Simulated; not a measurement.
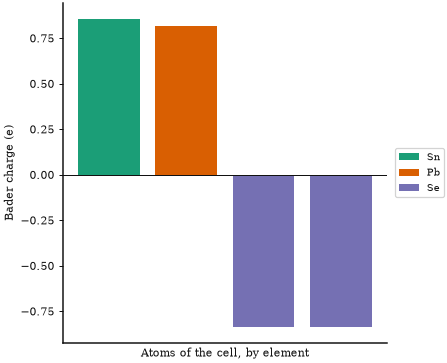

Bader charges of the atoms (positive: electrons lost). System: SnPbSe2, space group P-6m2 (No. 187), 4 atoms in the cell. DFT PBE, scalar-relativistic, plane waves, PAW, no spin polarisation, 12×12×6 k mesh, 420 eV cutoff.

The Bader charges are Sn +0.86 e, Pb +0.82 e and Se −0.84 e. Summed over the cell, Sn gives up most (0.9 e) and Se takes most (1.7 e).

The structure is an invented one, so it need not be a known or stable phase. Spin-orbit coupling is left out, which matters for Pb.

Time and hardware: the PBE single point behind this (4 atoms in its input) took 4.1 min (wall time) on one thread of Arm Neoverse N1, with a peak memory of 0.67 GiB. The host was shared with other jobs. The program was a development build.
